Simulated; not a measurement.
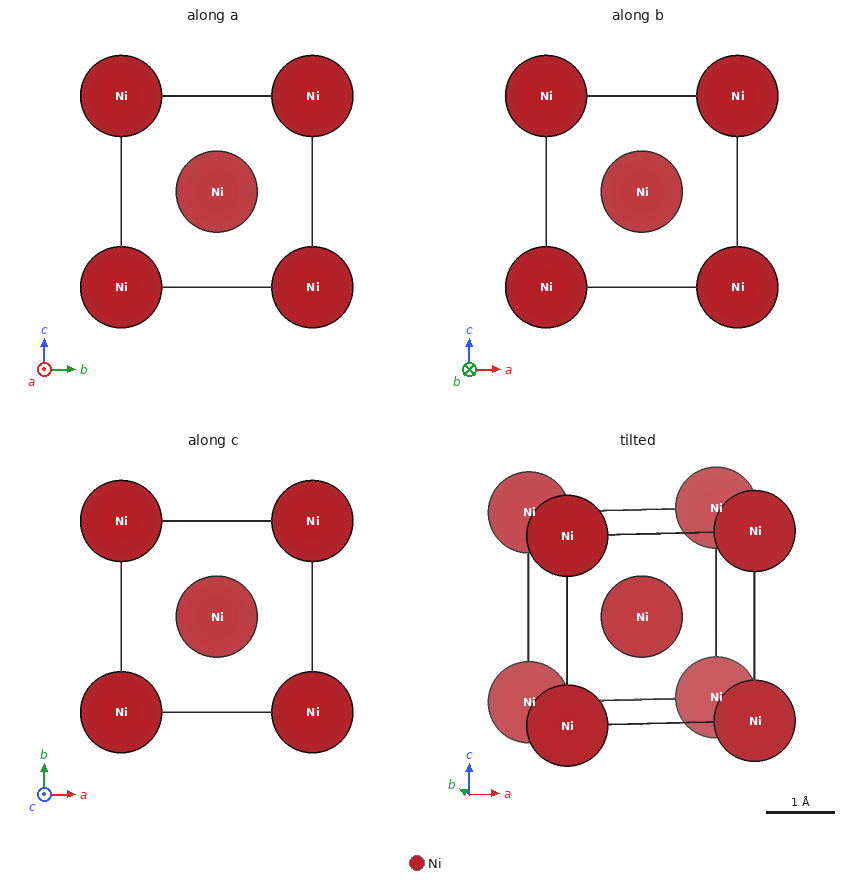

The image is a spheres-only drawing of a crystal, viewed along the a axis, along the b axis, along the c axis and slightly off an axis. The frame is the conventional unit cell; atoms at its boundary are shown with their periodic copies.

Lattice parameters: a = 2.843 Å, b = 2.843 Å, c = 2.843 Å, α = 90.00°, β = 90.00°, γ = 90.00°.

Record the structure as a table of Wyckoff sites.

Answer. Space group Im-3m (No. 229).
```tsv
atom	site	x	y	z
Ni	2a	0.0000	0.0000	0.0000
```

The cell started as a structure type filled with this element by a generator (whether the element takes this form wasn't checked). Relaxation method: DFT, BLYP, plane waves (420 eV) with PAW, scalar-relativistic.

Cost: the BLYP relaxation behind this took 3.2 s of wall time on 2 threads of Intel Xeon 6975P-C (Granite Rapids). The host was shared with other jobs. The program was a development build.
